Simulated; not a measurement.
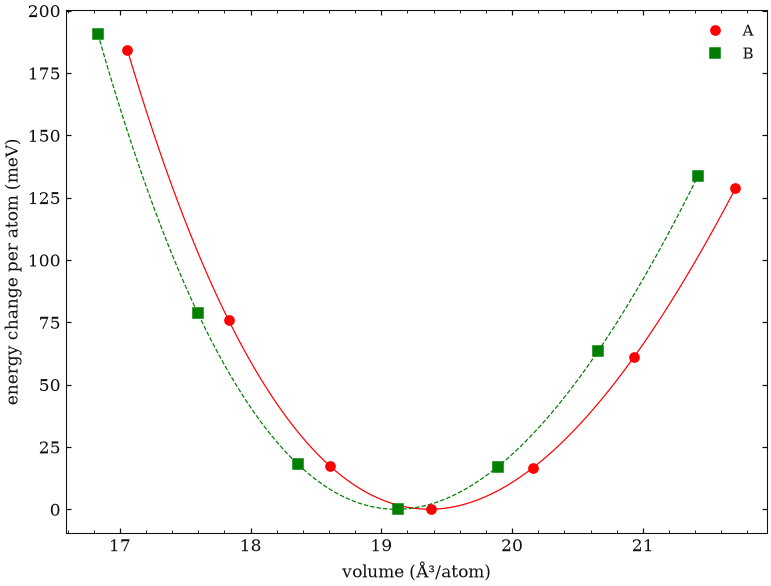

The figure compares two calculations of the energy against volume, each curve from its own zero. The first is for Ta, space group P6_3/mmc (No. 194).

The cell holds 4 atoms.

How it was computed, with an electronic-structure code: plane-wave DFT, scalar-relativistic PAW made under PBE with cores redone for the functional, no dispersion; the given relaxed cell is scaled uniformly, energy at zero smearing counts from the unscaled cell, pressure at the given Fermi-Dirac smearing is positive in compression. Level: RPBE, no spin polarisation.

```tsv
setting	value
wave cutoff	420 eV
smearing width	0.1 eV
k mesh	14×14×4
```

In the second, the level changes from RPBE to BLYP, each curve being scaled from that level's own relaxed cell.

**Which of A and B is the second calculation, and what did the change do?**

A. The equilibrium volume rises from 19.11 to 19.37 Å³/atom (+1.4 %) and the bulk modulus falls from 184 to 175 GPa (−4.9 %).

V0 and the bulk modulus come from third-order Birch–Murnaghan fits.

Wall time of the runs with 4 atoms in the input: BLYP equation of state (7 runs), 2.8 to 4.8 s each on 2 threads of Arm Neoverse V2; RPBE equation of state (7 runs), 2.8 to 4 s each on 2 threads (processor not recorded). This isn't a like-for-like benchmark. Some hosts were shared with other jobs. The program was a development build.
